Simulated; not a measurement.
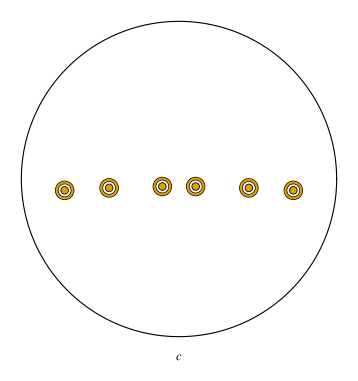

Stereographic projection: filled dots lie in the upper hemisphere, open rings in the lower. The b axis points at the viewer. The poles are all faces of one general form. Computed from the symmetry operations of a computed or model structure of composition ZnO, which need not be its known form.

Which point group is this?

Answer. 6mm (C6v), order 12, hexagonal system: one sixfold axis, six mirror planes.

Which physical properties does it allow?

Answer. It is not centrosymmetric; polar, so pyroelectricity and piezoelectricity are allowed; it is not chiral.

Time and hardware: the PBE single point behind this (4 atoms in its input) needed 4.4 s of wall time on 2 threads (processor not recorded). The program was a development build.
